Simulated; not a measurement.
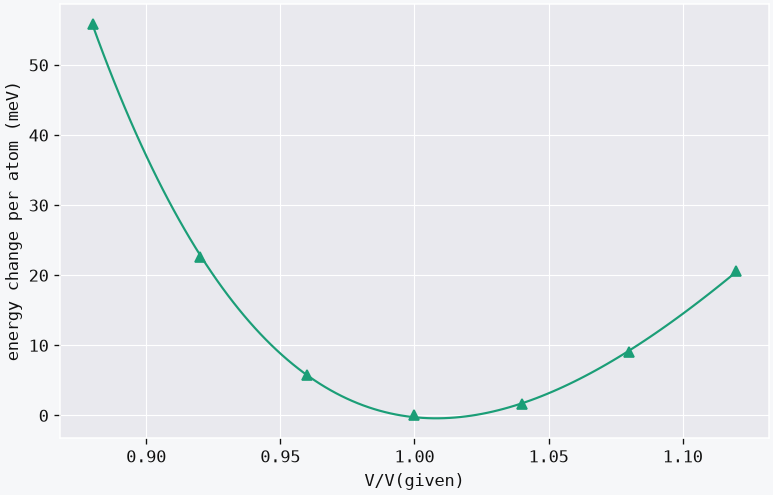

The picture above shows the energy change per atom against V/V(given).

Method: plane-wave DFT, scalar-relativistic PAW made under PBE with cores redone for the functional, no dispersion; the given relaxed cell is scaled uniformly, energy at zero smearing counts from the unscaled cell, pressure at the given Fermi-Dirac smearing is positive in compression. Level: PBEsol, no spin polarisation.

For which of these solids was it computed?
A. Ca, Fd-3m (No. 227), 74.3 Å³/atom
B. Hg, P6_3/mmc (No. 194), 23.5 Å³/atom
C. C, P6/mmm (No. 191), 13.0 Å³/atom

Answer. B, Hg: energy change per atom from 0.00 meV to 55.83 meV, V0 23.67 Å³/atom, B0 31.6 GPa. The others give: Ca, energy change per atom from 0.00 meV to 19.96 meV, V0 75.1 Å³/atom, B0 4.46 GPa; C, energy change per atom from 0 meV to 125 meV, V0 13 Å³/atom, B0 175 GPa.

Time and hardware: 21 timed runs behind this (PBEsol equation of state; inputs of 2 to 4 atoms) needed 1.1 to 8.1 s of wall time each (median 2.4 s), on 2 threads of various Arm Neoverse and Intel Xeon processors. The hosts were shared, and the program was a development build.
